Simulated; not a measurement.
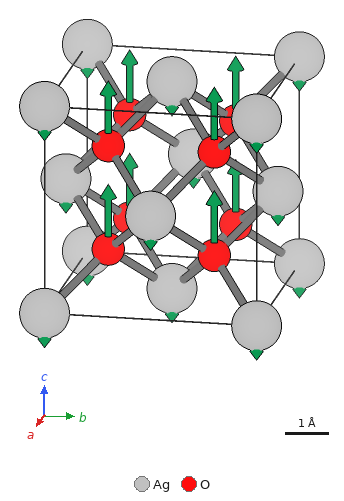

Phonons of crystalline AgO2 (a generated structure), space group Fm-3m (No. 225), at the zone centre. The optical levels lie at 170 (×3), 297 (×3) cm⁻¹. One mode is drawn. Displacements are drawn as green arrows; their common scale and sign are arbitrary. Style: ball-and-stick. Shown: the conventional cell (4 times the calculation's cell), from a free direction. Lengths and directions refer to the drawn axes.

These are results of DFT PBEsol, scalar-relativistic, plane waves, PAW, not measurements. Settings: plane-wave cutoff 420 eV; k-point mesh 14 × 14 × 14; occupations fermi dirac; smearing width 0.15 eV; no spin polarisation.

The frequencies depend somewhat on the k-mesh and the smearing.

Q: To which level does it belong?

A: The level at 297 cm⁻¹. This is the T₁u mode (triply degenerate; one member of the set is drawn), the highest optical level, infrared-active by symmetry. The O sublattice moves against the Ag sublattice, along c; the kinetic energy is shared as O 77 %, Ag 23 %. In this calculation the crystal has no gap, so free carriers would screen its infrared response.

Limits of the set-up: an odd number of electrons was run without spin polarisation, which fails if the electron would localise.

The PBEsol phonon run behind this needed 45 s of wall time on one thread (processor not recorded). The program was a development build.
